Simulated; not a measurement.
LaCuS₂ (space group R-3m, No. 166). Coordinates: the geometry relaxed with the program, DFT, PBE, plane waves, PAW; the starting structure was generated, so it need not be a known form of this composition.

```yaml
crystal:
  lattice:
    - [4.14717, 0.00000, 0.00000]
    - [-2.07359, 3.59156, 0.00000]
    - [0.00000, 0.00000, 17.01158]
  atoms:
    - { symbol: Cu, position: [0.00000, 0.00000, 0.00000] }
    - { symbol: La, position: [0.66667, 0.33333, 0.83333] }
    - { symbol: S, position: [0.33333, 0.66667, 0.92627] }
    - { symbol: S, position: [0.00000, 0.00000, 0.74040] }
    - { symbol: Cu, position: [0.66667, 0.33333, 0.33333] }
    - { symbol: La, position: [0.33333, 0.66667, 0.16667] }
    - { symbol: S, position: [0.00000, 0.00000, 0.25960] }
    - { symbol: S, position: [0.66667, 0.33333, 0.07373] }
    - { symbol: Cu, position: [0.33333, 0.66667, 0.66667] }
    - { symbol: La, position: [0.00000, 0.00000, 0.50000] }
    - { symbol: S, position: [0.66667, 0.33333, 0.59294] }
    - { symbol: S, position: [0.33333, 0.66667, 0.40706] }
```

Describe how the polyhedra about Cu and La are linked (bonds: Cu–S below 3 Å and La–S below 3.2 Å).

Cu: CuS6 octahedron, sharing edges with twelve neighbours and corners with six neighbours; La: LaS6 octahedron, sharing corners with six neighbours and edges with twelve neighbours.

They form a three-dimensional framework of corner- and edge-sharing octahedra.

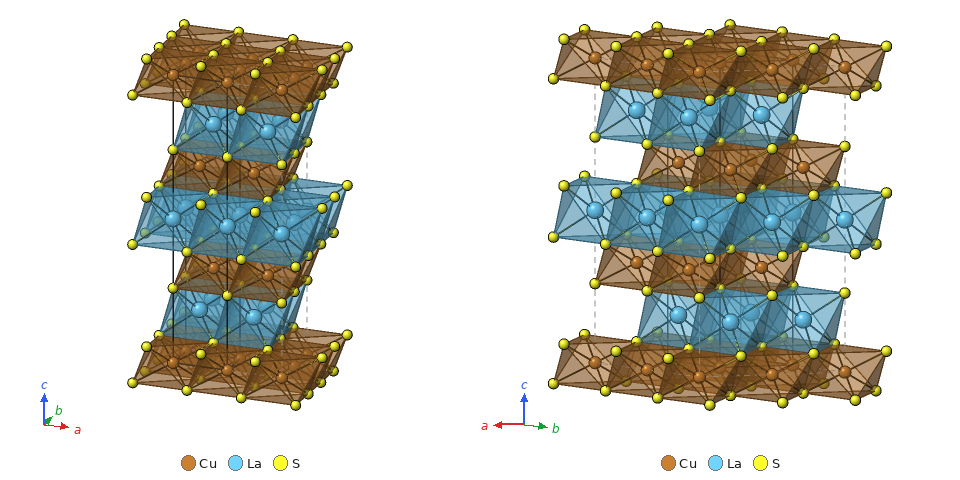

Polyhedra are drawn about Cu and La (bonds: Cu–S below 3 Å and La–S below 3.2 Å); other atoms are plain spheres. Two views of the same piece.

The PBE relaxation behind this (4 atoms in its input) took 19 s (wall time) on 2 threads (processor not recorded). The program was a development build.
